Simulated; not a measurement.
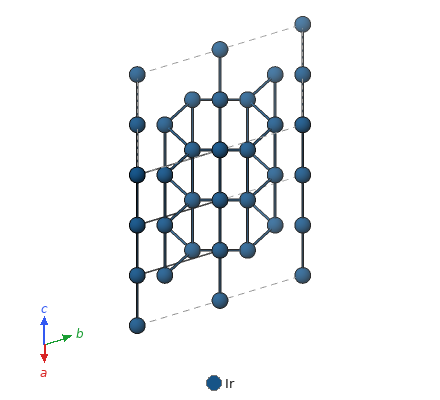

The structure, seen along [101]; the drawing may span several cells.

Structure (in its standard cell), the input geometry of an electronic-structure calculation (not necessarily at equilibrium); the starting structure was generated, so it need not be a known form of this composition:

```cif
data_structure
_symmetry_space_group_name_H-M 'P 1'
_symmetry_Int_Tables_number 1
_cell_length_a 4.3919
_cell_length_b 4.3919
_cell_length_c 2.7133
_cell_angle_alpha 90.000
_cell_angle_beta 90.000
_cell_angle_gamma 120.000
_cell_volume 45.33
loop_
_atom_site_label
_atom_site_type_symbol
_atom_site_fract_x
_atom_site_fract_y
_atom_site_fract_z
_atom_site_occupancy
Ir1 Ir 0.00000 0.00000 0.00000 1
Ir2 Ir 0.33333 0.66667 0.50000 1
Ir3 Ir 0.66667 0.33333 0.50000 1
```

Q: What does the kinematic electron diffraction pattern along [101] look like at 120 kV (B = 1 Å²)?

A: The spots form a centred rectangular net whose two shortest vectors correspond to d = 3.80 Å and 2.21 Å, 73.1° apart. They are 0 1 0 (itself too weak to see) and 1 0 -1. The pattern has symmetry 2mm. Reflections such as 0 1 0, 0 2 0, 2 -2 -2 are allowed by the space group alone, but for these atoms absent or too weak to see.

Strongest reflections with d > 0.80 Å, one of each family (|F|² from tabulated Gaussian fits of the electron scattering factors, times a small damping for the curvature of the Ewald sphere):

| hkl | d (Å) | I (strongest = 100) |
| --- | --- | --- |
| 1 0 -1 | 2.209 | 100 |
| 0 3 0 | 1.268 | 66 |
| 2 -1 -2 | 1.154 | 51 |
| 1 2 -1 | 1.270 | 30 |
| 2 2 -2 | 0.853 | 18 |
| 1 1 -1 | 1.707 | 15 |

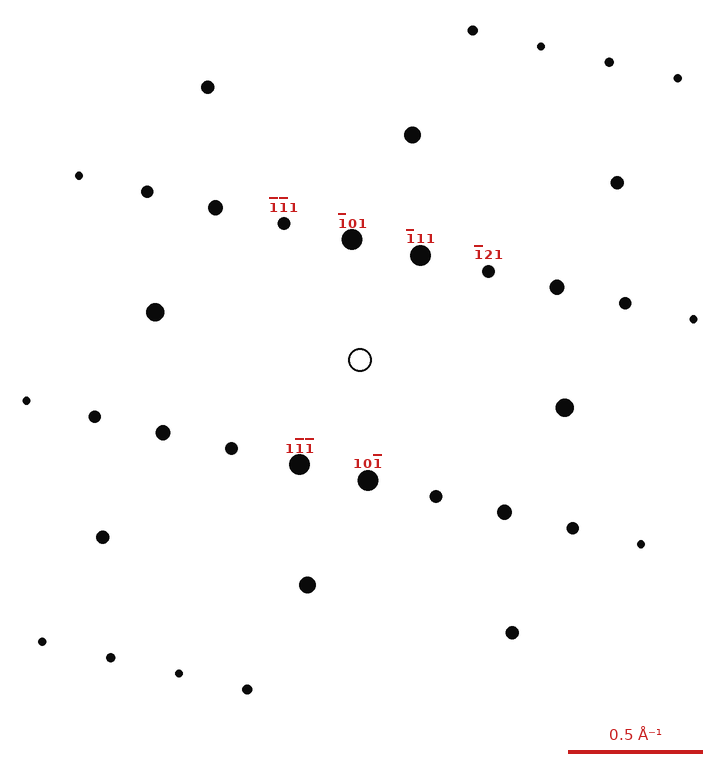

Calculated pattern, seen from the source side with [101] pointing towards the source.

Cost: the run behind this (3 atoms in its input) took 3.8 s on 2 threads (processor not recorded). The program was a development build.
